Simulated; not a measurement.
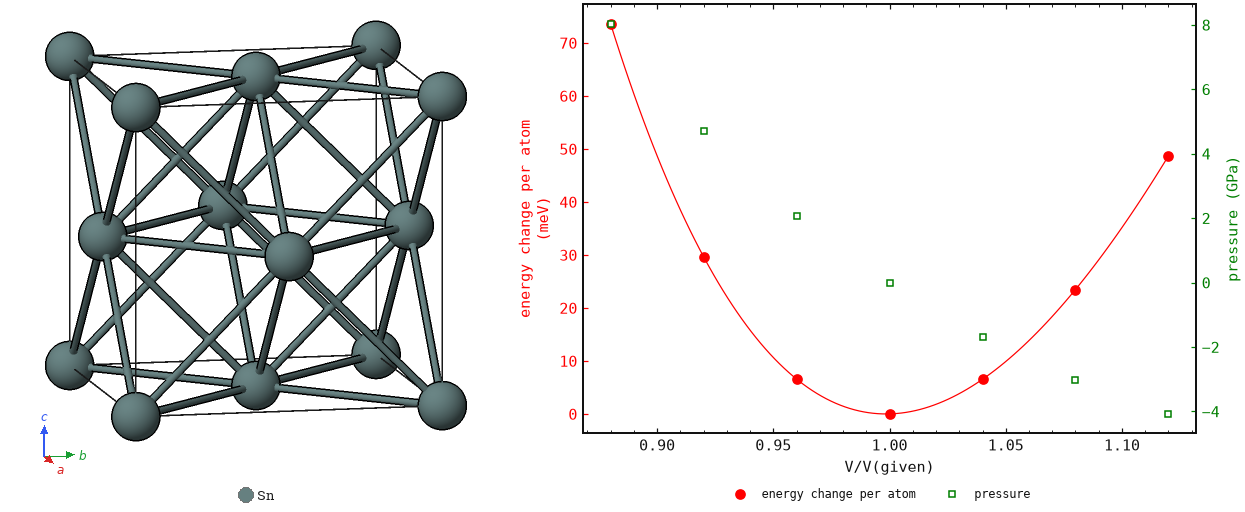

The picture above shows the energy change per atom and pressure against V/V(given) for Sn, space group Fm-3m (No. 225). The conventional cell is drawn beside the plot.

Structure:
```xyz
1
Lattice="0.0000 2.4111 2.4111 2.4111 0.0000 2.4111 2.4111 2.4111 0.0000" Properties=species:S:1:pos:R:3 pbc="T T T"
Sn    0.0000    0.0000    0.0000
```

Method: plane-wave DFT, scalar-relativistic PAW made under PBE with cores redone for the functional, no dispersion; the given relaxed cell is scaled uniformly, energy at zero smearing counts from the unscaled cell, pressure at the given Fermi-Dirac smearing is positive in compression. Level: PBE, no spin polarisation.

- wave cutoff: 420 eV
- smearing width: 0.1 eV
- k mesh: 18×18×18

V(given) is 28.03 Å³/atom.

**Give the fitted equation-of-state parameters.**

A third-order Birch–Murnaghan fit gives V0 = 27.99 Å³/atom, B0 = 46.9 GPa and B′ = 4.7.

**What does the pressure do across the range?**

It falls from 8.03 GPa at V/V(given) 0.88 to −4.08 GPa at 1.12, and changes sign near 1.00.

Timing: 7 timed runs behind this (PBE equation of state) took 4.6 to 6.3 s of wall time each (median 5.2 s), on one thread (processor not recorded). The program was a development build.
